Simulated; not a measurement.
## Electronic structure of MoSe in real space

Input file:

```
crystal:
  lattice:
    - [0.0, 2.7982149225, 2.7982149225]
    - [2.7982149225, 0.0, 2.7982149225]
    - [2.7982149225, 2.7982149225, 0.0]
  atoms:
    - { symbol: Mo, position: [0.0, 0.0, 0.0], spin: 0.66 }
    - { symbol: Se, position: [0.25, 0.25, 0.25] }
basis:
  ecutwfc: 420
kpoints:
  mp_grid: { grid: [14, 14, 14] }
hamiltonian:
  xc: pbesol
scf:
  occupations: { method: gaussian, width: 0.1 }
output:
  forces: true
  stress: true
  eigenvalues: true
  populations: true
  write_density: true
  write_potential: true
  elf: true
  volumetric_format: npy
magnetization:
  spin_polarized: true
relax:
  adjacent_minimum: "off"
  f_tol: 0.01
  max_steps: 80
  cell: { stress_tol: 0.05 }
```

Launched as:

```sh
dft run input.yaml --threads 1 --pin off --max-ram 2560MiB --backend cpu --events-out ev --progress --plain --runs-dir out
```

Below, planes, directions and counts refer to the conventional cell (a = 5.58 Å, b = 5.58 Å, c = 5.58 Å, α = 90.00°, β = 90.00°, γ = 90.00°).

The fields are those of the run's last geometry, not of the input's.

Space group F-43m; started from the zinc blende prototype, which need not be the ambient phase; the program warned that a starting moment wasn't kept; spin-polarised, but the moments vanished.

Method: DFT PBEsol, scalar-relativistic, plane waves, PAW.

Core electrons are frozen (PAW), and the valence fields are smoothed inside the atomic spheres.

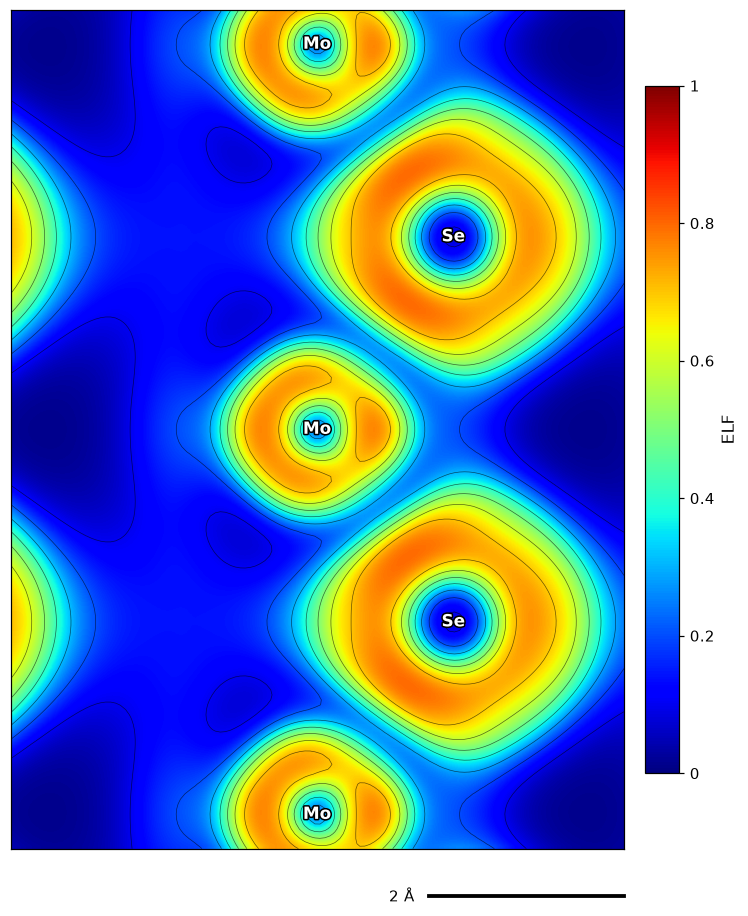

Figure 1. ELF on the (101) plane of the conventional cell.

Read the bonding off the picture.

The plane passes through Mo and Se nuclei. Mo–Se (2.42 Å): the ELF is about 0.45 at the midpoint. The features right at Mo lie inside the PAW spheres, where the map follows smoothed inner orbitals and isn't to be read closely.

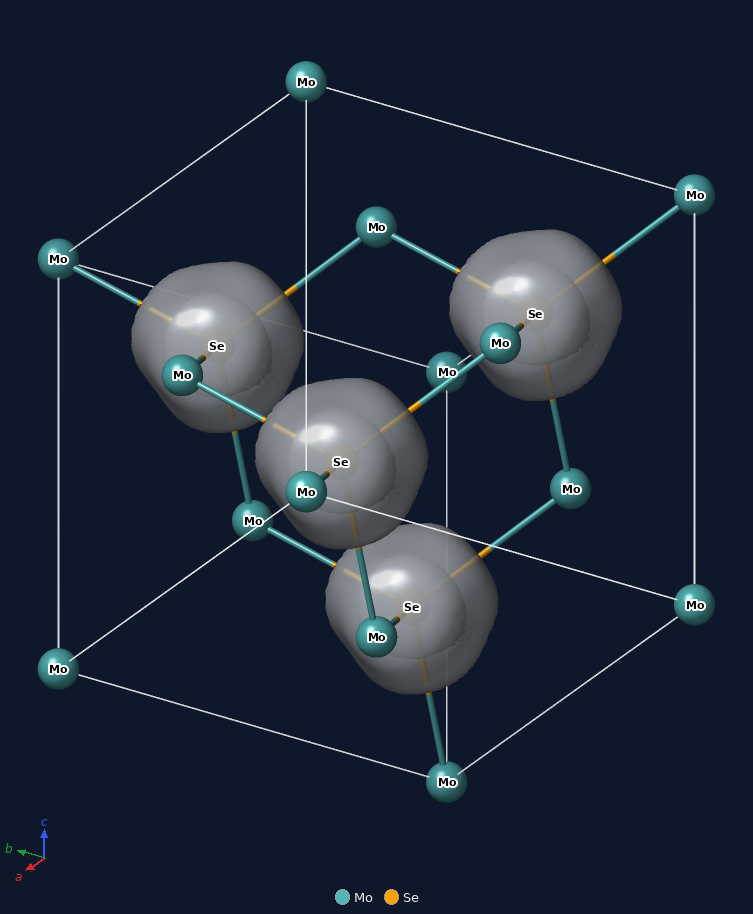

Figure 2. Isosurface of the electron localisation function at 0.7 (grey), seen at an oblique angle. Core shells and regions of very low density are left out. Sticks mark near contacts.

What do the ELF domains correspond to?

At this value the surface marks out four regions wrapped around Se (the valence shell of each), counted in one cell of 8 atoms. Regions shared between cells count once.

Does the calculation give a band gap?

It has no gap at the Fermi level in this calculation; for some compounds with open d or f shells that is a failure of the functional, or of the magnetic order tried, and not a property.

Time and hardware: a run of the PBEsol cell relaxation behind this (2 atoms in its input) took 4.9 min of wall time on one thread of Intel Xeon at 2.5 GHz (Skylake/Cascade Lake), with a peak memory of 0.53 GiB. The host was shared with other jobs. The program was a development build.
